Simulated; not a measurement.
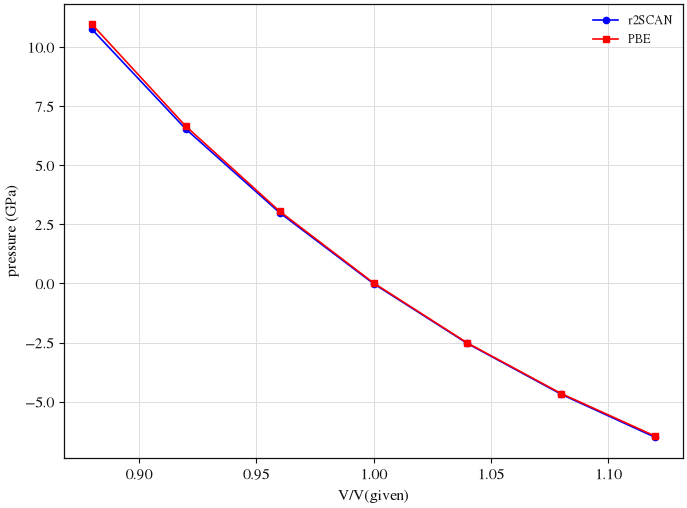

The plot gives the computed pressure against V/V(given), with one curve for each functional, for Ta (space group Fd-3m).

How it was computed, with an electronic-structure code: plane-wave DFT, scalar-relativistic PAW made under PBE with cores redone for the functional, no dispersion; the given relaxed cell is scaled uniformly, energy at zero smearing counts from the unscaled cell, pressure at the given Fermi-Dirac smearing is positive in compression. All runs: no spin polarisation.

smearing width 0.1 eV; k mesh 10×10×10.

Settings that differ: r2SCAN: wave cutoff 500 eV; PBE: wave cutoff 420 eV; V(given) differs: r2SCAN 27.81 Å³/atom, PBE 28.46 Å³/atom.

> For r2SCAN: what does the pressure do across the range?

It falls from 10.75 GPa at V/V(given) 0.88 to −6.51 GPa at 1.12, and changes sign near 1.00.

> For PBE: read off the course of the pressure.

It falls from 10.96 GPa at V/V(given) 0.88 to −6.46 GPa at 1.12, and changes sign near 1.00.

Wall-clock times with 2 atoms in the input: PBE equation of state (7 runs), 3.3 to 4.8 s each; r2SCAN equation of state (7 runs), 6.4 to 10 s each. They ran on one thread of Intel Xeon Platinum 8259CL (Skylake/Cascade Lake). Each time covers all that its run computed. The hosts were shared with other jobs. The program was a development build.
